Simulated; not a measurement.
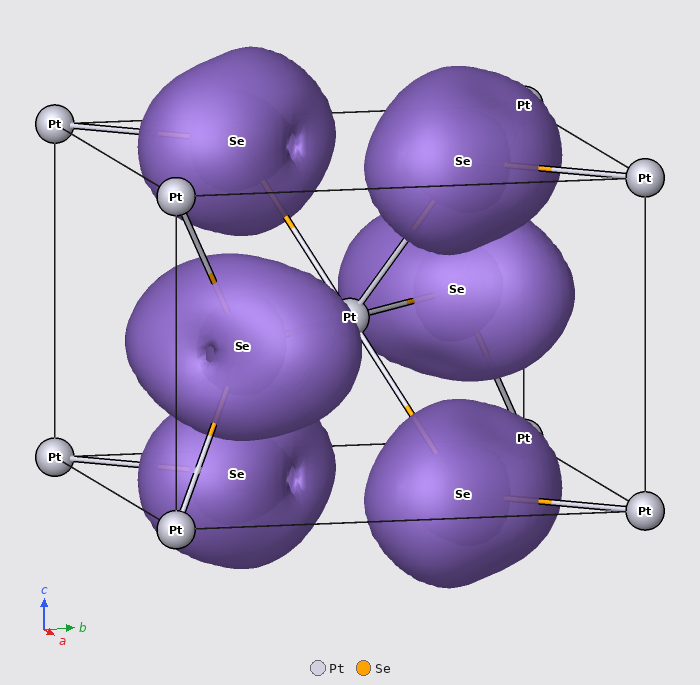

*PtSe2. Isosurface of the ELF at 0.65 (purple), seen slightly off an axis. Only the valence region is drawn (cores and ρ < 0.01 e/Å³ removed). Sticks mark near contacts.*

Space group P4₂/mnm; started from the rutile prototype, which need not be the ambient phase.

All numbers below come from DFT, r2SCAN+rVV10, plane waves, PAW.

Core electrons are frozen (PAW), and the valence fields are smoothed inside the atomic spheres.

Question: Describe the localisation domains.

Answer: At this value the surface marks out four regions wrapped around Se (the valence shell of each), counted in one cell of 6 atoms. Regions shared between cells count once. Along the contacts the grid gives the following. Pt–Se (2.50 Å): the ELF is about 0.45 at the midpoint.

The r2SCAN+rVV10 single point behind this (6 atoms in its input) needed 44 s of wall time on 2 threads of Arm Neoverse V1, with a peak memory of 0.95 GiB. The host was shared, so the time is rough. The program was a development build.
